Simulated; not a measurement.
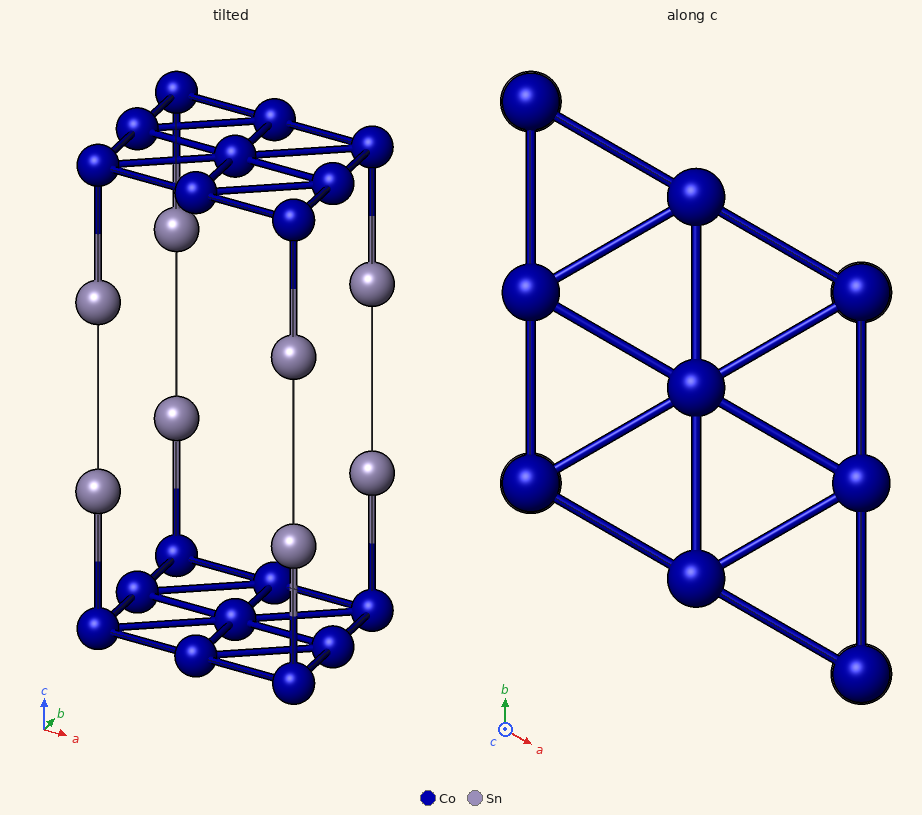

The image is a ball-and-stick drawing of a crystal, viewed slightly off an axis and along the c axis. The frame is the conventional unit cell; atoms at its boundary are shown with their periodic copies. Cell: a = 4.71 Å, b = 4.71 Å, c = 8.03 Å, α = 90.00°, β = 90.00°, γ = 120.00°.

The structure was taken from a random cell made by a generator, so it need not be a real form of the compound. Earlier steps of the study may have refined or changed the cell and positions. It was run through an electronic-structure code as a DFT input.

Question: Caption:

Answer: The structure is one of Co2Sn. Its lattice is primitive hexagonal, its space group P6/mmm (No. 191). The cell comprises 2 formula units: 4 Co, 2 Sn. About every Sn there is one Co at about 2.4 Å. Co takes two kinds of site: 3f with six Co at about 2.4 Å; 1a with six Co and two Sn (about 2.4 Å to Co, 2.4 Å to Sn). The contacts within bonding distance build Co2Sn layers parallel to (001).

Electronic-structure method: DFT PBE, scalar-relativistic, plane waves, PAW. Parameters: plane waves up to 420 eV, a 12×12×6 mesh of k-points, Gaussian smearing of 0.1 eV, collinear spins.

Question: Which atoms carry magnetic moments in this run, and how do they order?

Answer: The state reached is ferromagnetic. Sizes: Co 1.1 to 1.7 μB; net moment 5.8 μB in the run's cell of 6 atoms.

Question: Is the electronic structure metallic or gapped?

Answer: No gap: in this calculation bands cross the Fermi level.

Question: State the Bader charges by element.

Answer: Co -0.55 to -0.04 e; Sn +0.34 e.

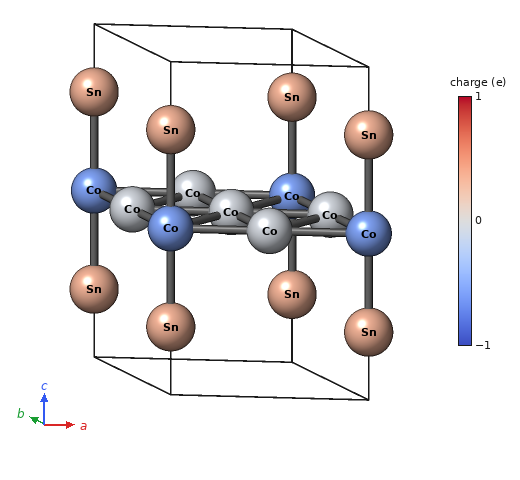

The atoms coloured by those charges. The run's cell of 6 atoms is drawn, so axes and origin can differ from the first picture.

Question: Does the calculation find this structure at rest?

Answer: Yes. All forces vanish to within 0.01 eV/Å. The pressure is 0.0 GPa, close to zero.

Cost: the run behind this (6 atoms in its input, 3 SCF iterations) took 5.7 min of wall time on one thread of Arm Neoverse V1, with a peak memory of 1.3 GiB. The command was `dft run input.yaml --threads 1 --pin off --max-ram 2560MiB --backend cpu --events-out ev --progress --plain --runs-dir out`. The host was shared with other jobs. The program was a development build.
